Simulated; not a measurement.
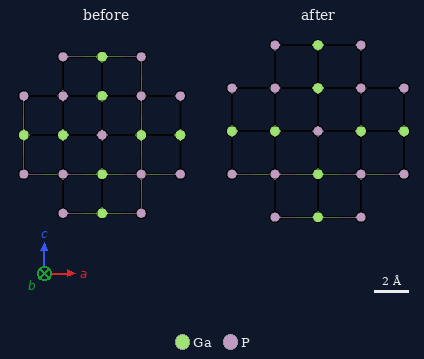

The structure of crystalline GaP (a generated structure, set up in Fm-3m) before (left) and after (right) a relaxation, at one scale.

Style: ball-and-stick. Shown: the conventional cell (4 times the calculation's cell), along the b axis. Lengths and directions refer to the drawn axes.

Case: cell and atoms relaxed from a first guess.

Theory: DFT, PBE, PAW with the program's default frozen-core files, scalar-relativistic.

Input
```yaml
crystal:
  lattice:
    - [0.0, 2.3472160896, 2.3472160896]
    - [2.3472160896, 0.0, 2.3472160896]
    - [2.3472160896, 2.3472160896, 0.0]
  atoms:
    - { symbol: Ga, position: [0.0, 0.0, 0.0] }
    - { symbol: P, position: [0.5, 0.5, 0.5] }
kpoints:
  mp_grid: { grid: [12, 12, 12] }
scf:
  occupations: { method: fermi_dirac, width: 0.05 }
hamiltonian:
  xc: pbe
  pseudopotentials: { kind: paw }
output:
  forces: true
  stress: true
relax:
  f_tol: 0.005
  max_steps: 80
  cell: {}
```

Question: What changed between the two?

Answer: Over 6 accepted moves (8 points after the start) the energy falls by 483 meV per atom. All forces vanish by symmetry, so only the cell relaxes. Pressure: 47.23 GPa at the start and 0.00 GPa at the end. The SCF was repeated twice at an unchanged geometry on a basis and grid sized afresh for the cell, which shifted the energy by 6.0 meV per atom at most. The atoms keep their places relative to the cell (all moves are under 0.005 Å). The drawn cell changes as follows: a = b = c 4.694 → 5.161 Å (+9.9 %); the volume changes by +32.9 %. Among the contacts that change: Ga1–P2 2.347 → 2.580 Å. The space group stays Fm-3m (No. 225).

Time and hardware: the run behind this (2 atoms in its input) took 4.2 s on one thread (processor not recorded). The program was a development build.
